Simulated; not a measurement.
System: InGa2P3.

```yaml
crystal:
  lattice:
    - [3.94914, 0.00000, 0.00000]
    - [0.00000, 11.87479, 0.00000]
    - [0.00000, 0.00000, 5.61787]
  atoms:
    - { symbol: Ga, position: [0.00000, 0.66913, 0.00054] }
    - { symbol: Ga, position: [0.50000, 0.16913, 0.50054] }
    - { symbol: P, position: [0.00000, 0.17545, 0.26337] }
    - { symbol: P, position: [0.50000, 0.67545, 0.76337] }
    - { symbol: Ga, position: [0.00000, 0.33087, 0.00054] }
    - { symbol: Ga, position: [0.50000, 0.83087, 0.50054] }
    - { symbol: P, position: [0.00000, 0.82455, 0.26337] }
    - { symbol: P, position: [0.50000, 0.32455, 0.76337] }
    - { symbol: In, position: [0.00000, 0.00000, 0.00092] }
    - { symbol: In, position: [0.50000, 0.50000, 0.50092] }
    - { symbol: P, position: [0.00000, 0.50000, 0.22127] }
    - { symbol: P, position: [0.50000, 0.00000, 0.72127] }
```

Space group Imm2; started from the ordered alloy on zincblende lattice prototype, which need not be the ambient phase; computed pressure about 2 GPa in this cell.

Computed with DFT, PBE, plane waves, PAW.

Question: What can the converged valence pseudo-density and electron localisation function tell about the bonding?

Answer: Ga–P (2.36 Å): ρ is about 0.54 e/Å³ halfway; the ELF peaks at about 0.90 in the valence shell of P, 0.9 Å from its nucleus, and is about 0.75 at the midpoint.
In–P (2.55 Å): ρ at the midpoint is about 0.45 e/Å³; the ELF peaks at about 0.90 in the valence shell of P, 0.9 Å from its nucleus, and is about 0.55 at the midpoint.

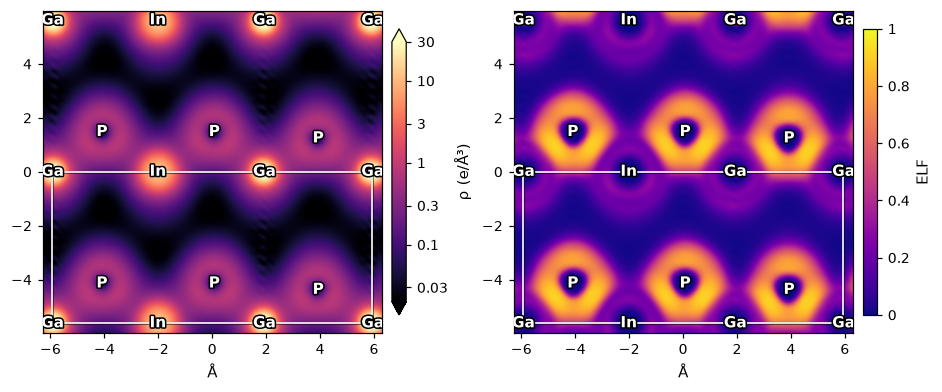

Computed valence pseudo-density and electron localisation function on the (100) plane of the conventional cell, in this order. 

Core electrons are frozen (PAW), and the valence fields are smoothed inside the atomic spheres.

Run time: the PBE band structure behind this (6 atoms in its input) needed 18 s of wall time on 4 threads of Arm Neoverse V2, with a peak memory of 0.7 GiB. Launch command: `dft run input.yaml --threads 4 --pin off --max-ram 6451MiB --backend cpu --events-out ev --progress --plain --runs-dir out`. The host was shared with other jobs. The program was a development build.
